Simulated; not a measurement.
System: PbO₂, space group Fm-3m (No. 225) (one of a set of cubic test structures, which need not be the stable phase).

Method: equation of state of a cubic crystal from periodic Kohn-Sham density functional theory without spin, third-order Birch-Murnaghan fit to the free energies; pressure of the converged LAPW basis (development build). Level: r2SCAN, no spin-orbit coupling.

```json
{"setting": "structure type", "value": "fluorite"}
{"setting": "atoms in cell", "value": "3"}
{"setting": "space group number", "value": "225"}
{"setting": "lattice centring", "value": "face-centred primitive"}
{"setting": "k mesh", "value": "11×11×11"}
{"setting": "occupation method", "value": "Fermi–Dirac"}
{"setting": "occupation width", "value": "0.1 eV"}
{"setting": "datasets", "value": "all-electron LAPW"}
{"setting": "density tolerance", "value": "1e-09 eV"}
{"setting": "bands", "value": "38"}
{"setting": "dirac inner shells", "value": "no"}
{"setting": "nucleus", "value": "point"}
{"setting": "search for lower states", "value": "default"}
```

What does the calculation give for the energy above the lowest point and pressure against volume? The volume takes the values 12.15, 12.54, 12.94, 13.33, 13.73 Å³/atom.

A third-order Birch–Murnaghan fit gives V0 = 12.54 Å³/atom, B0 = 163 GPa and B′ = 5.3. The energy above the lowest point is 6.9 meV/atom at volume 12.15 Å³/atom and 47.1 meV/atom at 13.73 Å³/atom; the lowest computed point is at volume 12.54 Å³/atom (0.0 meV/atom), and no other minimum shows. The pressure falls from 5.7 GPa at volume 12.15 Å³/atom to −11.6 GPa at 13.73 Å³/atom, and changes sign near 12.54 Å³/atom.

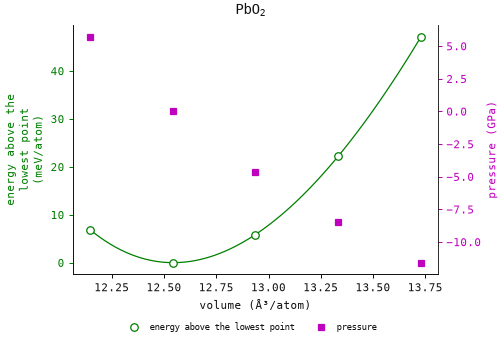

Note: cubic model structure, not the ambient form; no spin-orbit coupling with 6p elements.
